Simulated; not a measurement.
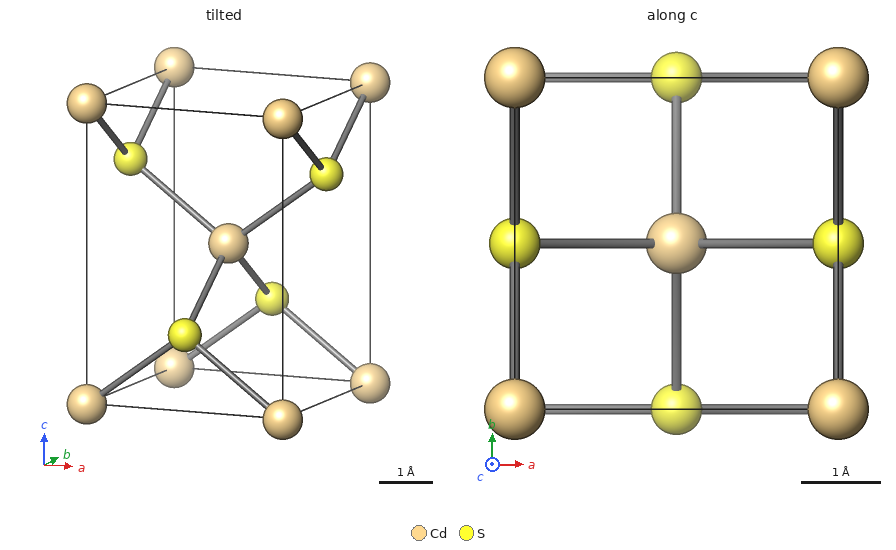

Structure drawing (ball-and-stick), viewed slightly off an axis and along the c axis. Atoms at the boundary of the conventional unit cell (the box) are drawn once for each face, edge or corner they touch.

CdS, space group Imm2 (No. 44), a = 4.105 Å, b = 4.209 Å, c = 5.878 Å, α = 90.00°, β = 90.00°, γ = 90.00°. The model was built from a structure type filled with these elements by a generator (whether the compound takes this form wasn't checked). The cell was then strained or its atoms displaced on purpose. A calculation with the program used it as input.

This one geometry was computed with an electronic-structure code (DFT, plane waves, PAW) at three levels of theory: PBE, r2SCAN and HSE06. It was relaxed with r2SCAN and then strained.

Question: How does the band gap change with the level of theory?

Answer: PBE: a gap of 1.04 eV, direct; r2SCAN: a gap of 1.49 eV, direct; HSE06: a gap of 2.05 eV, direct.

Question: Collect the results in a table.

Answer:
| level | cutoff (eV) | k-mesh of the run's cell | gap (eV) | pressure (GPa) |
| --- | --- | --- | --- | --- |
| PBE | 420 | 8×8×8 | 1.04 | 1.4 |
| r2SCAN | 500 | 8×8×8 | 1.49 | 0.0 |
| HSE06 | 420 | 6×6×6 | 2.05 | 0.2 |

Gaps are taken on the k-mesh, the band path or extra points of each run.

Wall-clock times with 2 atoms in the input: PBE single point, 4.7 s; r2SCAN single point, 10 s; HSE06 single point, 2 min. They ran on 4 threads of Intel Xeon at 2.5 GHz (Skylake/Cascade Lake). Launch command: `dft run input.yaml --threads 4 --pin off --max-ram 4608MiB --backend cpu --events-out ev --progress --plain --runs-dir out`. This isn't a like-for-like benchmark. The hosts were shared, and the program was a development build.
